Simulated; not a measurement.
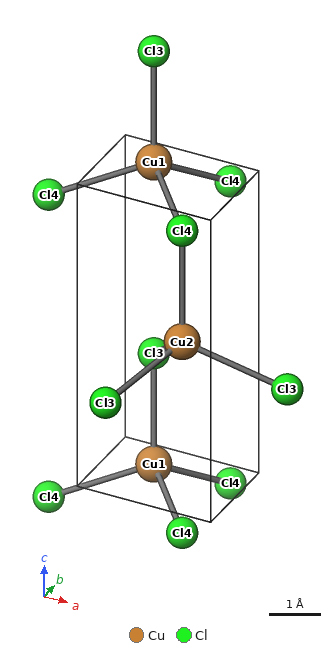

This is crystalline CuCl (built on the wurtzite type) at its r2SCAN-relaxed geometry. Style: ball-and-stick. Shown: the cell of the calculation, slightly off an axis.

All numbers below come from DFT, HSE06, plane waves, PAW. Set-up: plane-wave cutoff 420 eV; k-point mesh 6 × 6 × 4; occupations fixed; no spin polarisation.

Now this is done to it. The cell is strained by +2.9 % along c and −2.5 % across it (volume −2.2 %). The atoms and the free axis were relaxed with r2SCAN under that strain, and this is a single point on that geometry.

> What does the calculation give for the changed structure?

The energy rises by 12.3 meV per atom. The pressure goes from 2.6 to 3.6 GPa. The principal stresses (compression positive) are 2.8 GPa along c and 4.0 GPa across it. The largest forces, 0.039 eV/Å, act on Cu1, Cu2, Cl3 and Cl4. The band gap goes from 2.45 to 2.50 eV. Among the bonded contacts that change: Cl–Cu 2.299 → 2.262 Å. The space group stays P6_3mc (No. 186).

The changed structure in the same view:

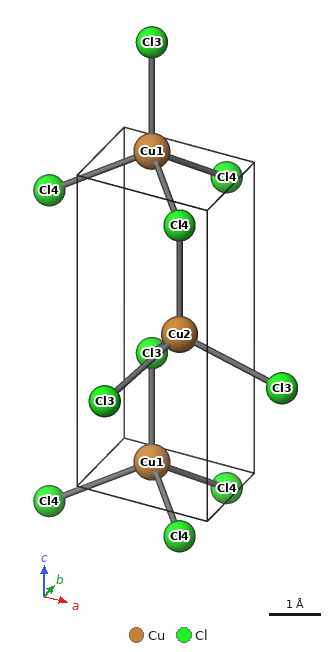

Of two timed runs behind this (HSE06 single point; inputs of 4 atoms), the shorter needed 3 min of wall time and the longer 4.1 min, on 4 threads of Intel Xeon at 2.5 GHz (Skylake/Cascade Lake). The hosts were shared, so the times are rough. The program was a development build.
